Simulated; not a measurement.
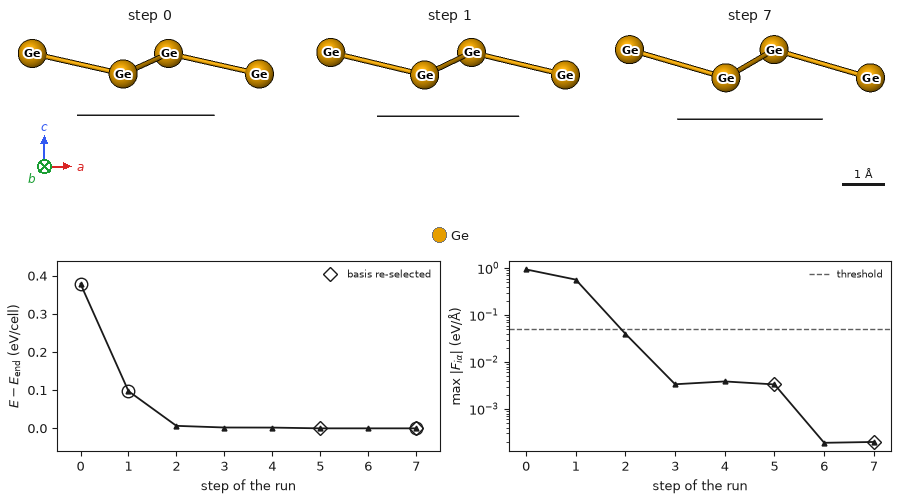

Frames of a relaxation of a slab of composition Ge (coarse preliminary run), marked on the history of the run. Style: ball-and-stick. Shown: the cell of the calculation, outlined in the plane, without the vacuum, along the b axis.

Method: DFT PBE, scalar-relativistic, plane waves, PAW. Set-up: plane-wave cutoff 420 eV; k-point mesh 6 × 6 × 1; occupations gaussian; smearing width 0.1 eV; no spin polarisation; cell and atoms relaxed; force threshold 0.05 eV/Å; at most 80 steps.

### Describe the path.

After 5 accepted moves (7 points after the start) the energy has fallen by 0.379 eV per cell of the calculation. The largest force component goes from 0.94 to 0.0002 eV/Å. The SCF was repeated twice at an unchanged geometry on a basis and grid sized afresh for the cell, which shifted the energy by 2.0 meV per cell of the calculation at most. The largest moves relative to the cell and the layer's centre, 0.092 Å, are those of Ge atoms. In the plane the drawn cell goes a 3.812 → 4.043 Å (+6.1 %), b 3.812 → 4.043 Å (+6.1 %). Among the contacts that change: Ge–Ge 2.256 → 2.432 Å. Bond angles that change, for instance: Ge–Ge–Ge 115.3° → 112.5°. The program noted that it reset the height of the cell. Cost: 27 s on 4 threads of AMD EPYC (Zen 3), on a shared host, peak memory 0.63 GiB. From step 0 to 1: Ge atoms move most (0.02 Å), energy −0.281 eV per cell of the calculation. From step 1 to 7: Ge atoms move most (0.07 Å), energy −97.6 meV per cell of the calculation.
